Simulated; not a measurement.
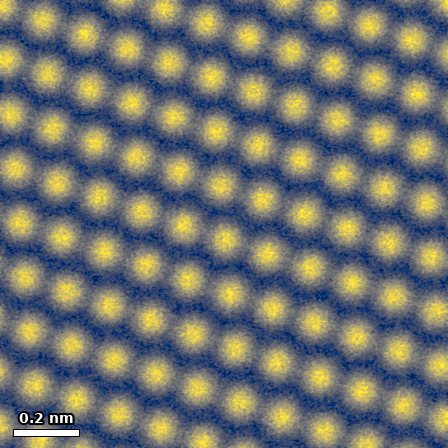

HAADF-like image of Ir (Im-3m, No. 229). Simulated incoherent Z contrast: every atom adds Z^1.7 spread by a probe of 0.88 Å full width; channelling and multiple scattering are left out. The display is stretched by a gamma of 0.65; percentages refer to the linear signal. Shot noise and a slight drift were added. Model: the input geometry of a calculation; the starting structure was generated, so it need not be a known form of this composition.

```
Ir
1.0
     3.10993    0.00000    0.00000
     0.00000    3.10993    0.00000
     0.00000    0.00000    3.10993
Ir
2
Direct
  0.00000 0.00000 0.00000
  0.50000 0.50000 0.50000
```

Q: Along which zone axis is the crystal seen: [211], [111], [210] or [110]? (Directions equivalent by symmetry count as one.)

A: [210]. The projected cells are 0.90 × 2.20 Å, 90° for [211]; 2.54 × 2.54 Å, 120° for [111]; 1.39 × 1.70 Å, 114° for [210]; 1.55 × 2.20 Å, 90° for [110], and the image repeats as the [210] one does.

Cost: the PBE single point behind this took 12 s on 2 threads (processor not recorded). The program was a development build.
